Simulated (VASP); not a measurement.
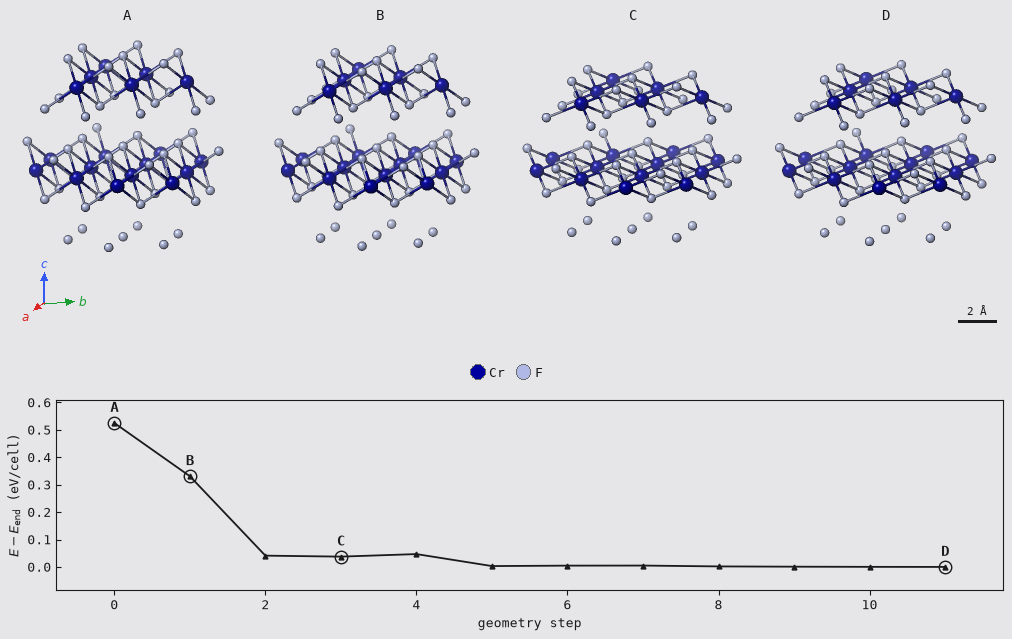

Frames of a relaxation of solid CrF2 (a generated structure, set up in P-3m1), marked on the history of the run. The picture is a ball-and-stick view of the atoms within 5.8 Å of the atom that moves most (axes of the cell of the calculation), seen slightly off an axis.

The run lets cell and atoms move.

Method: Kohn-Sham DFT of a periodic cell, revPBE with dDsC, VASP PAW PBE potentials, recommended (VASP 6.6.1).

The input:
```
ALGO = Normal
EDIFF = 1E-6
EDIFFG = -0.01
ENCUT = 600
GGA = RE
IBRION = 2
ISIF = 3
ISMEAR = -1
ISPIN = 2
IVDW = 4
LASPH = True
LCHARG = False
LMAXMIX = 4
LORBIT = 11
LREAL = False
LWAVE = False
MAGMOM = 3 0 0
NELM = 120
NSW = 40
PREC = Accurate
SIGMA = 0.05
```

Launched with:
```bash
cat potpaw_PBE.64/Cr_pv/POTCAR potpaw_PBE.64/F/POTCAR > POTCAR
mpirun -np 1 vasp_std > vasp.out
```

Question: Describe the path.

Answer: The energy falls by 0.525 eV per cell of the calculation in 11 geometry steps. The largest force component goes from 0.97 to 0.0081 eV/Å. The pressure goes from 0.44 to −0.02 GPa. The largest moves relative to the cell, 0.17 Å, are those of F atoms. Cr stays in place. The volume changes by +3.3 %, with a = b 3.036 → 3.357 Å (+10.5 %), c 4.898 → 4.141 Å (−15.5 %). Among the contacts that change: Cr–F 2.144 → 2.127 Å. Bond angles that change, for instance: Cr–F–Cr 90.2° → 104.2°, F–Cr–F 90.2° → 104.2°, F–Cr–F 89.8° → 75.8°. The space group stays P-3m1 (No. 164). From step 0 to 1: F atoms move most (0.04 Å), volume +0.4 %, energy −0.194 eV per cell of the calculation. From step 1 to 3: F atoms move most (0.15 Å), volume −0.4 %, energy −0.293 eV per cell of the calculation. From step 3 to 11: F atoms move most (0.02 Å), volume +3.3 %, energy −37.6 meV per cell of the calculation.

The VASP run behind this (3 atoms in its input) needed 3 min (wall time) on one MPI rank of Intel Xeon 6975P-C (Granite Rapids). The host was shared with other jobs.
